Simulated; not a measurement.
W (P6_3/mmc, No. 194): coordinates from a relaxation at fixed volume with the program, DFT PBE, spin-orbit coupling, plane waves, PAW; the starting structure was generated, so it need not be a known form of this composition.

```yaml
crystal:
  lattice:
    - [2.78685, 0.00000, 0.00000]
    - [-1.39343, 2.41349, 0.00000]
    - [0.00000, 0.00000, 4.95107]
  atoms:
    - { symbol: W, position: [0.33333, 0.66667, 0.75000] }
    - { symbol: W, position: [0.66667, 0.33333, 0.25000] }
```

What will a dark-field STEM-like image along [201] show? Simulation: incoherent imaging, intensity Z^1.7 per atom, probe width 0.87 Å, thin sample. The probe carries 15 % of its weight in a tail 2.5 times as wide. The display is stretched by a gamma of 0.8; percentages refer to the linear signal. Shot noise and the speckle of an amorphous layer were added.

Answer. The columns repeat on a centred rectangular net of 1.85 × 4.83 Å (plane group c2mm). All columns are alike (W). The shortest distance between visible columns is 1.23 Å in projection. Along the beam the structure repeats every 7.46 Å (by the cell; the image doesn't show it).

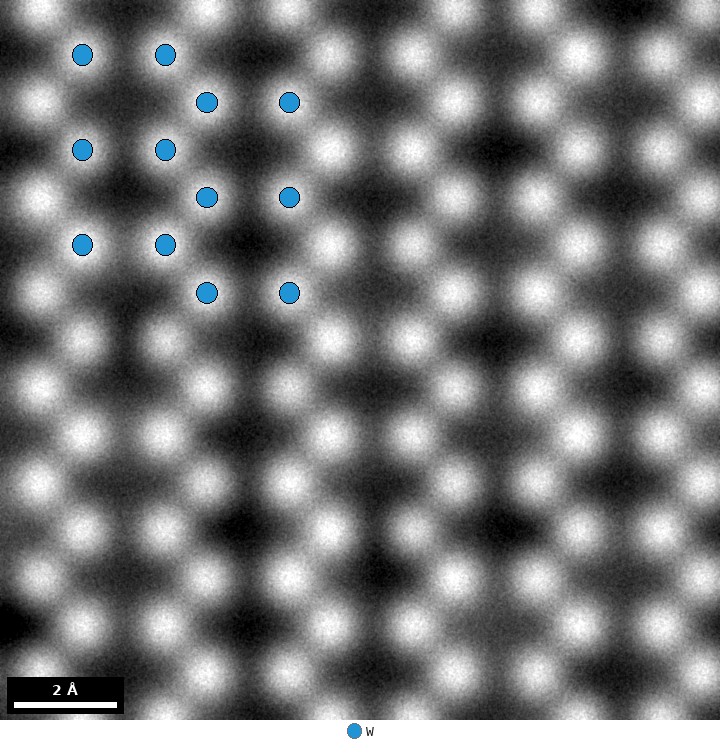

The simulated image, with the columns of the model marked in one corner.

Cost: the PBE fixed-volume relaxation with spin-orbit coupling behind this (2 atoms in its input) needed 38 s on 4 threads (processor not recorded). The program was a development build.
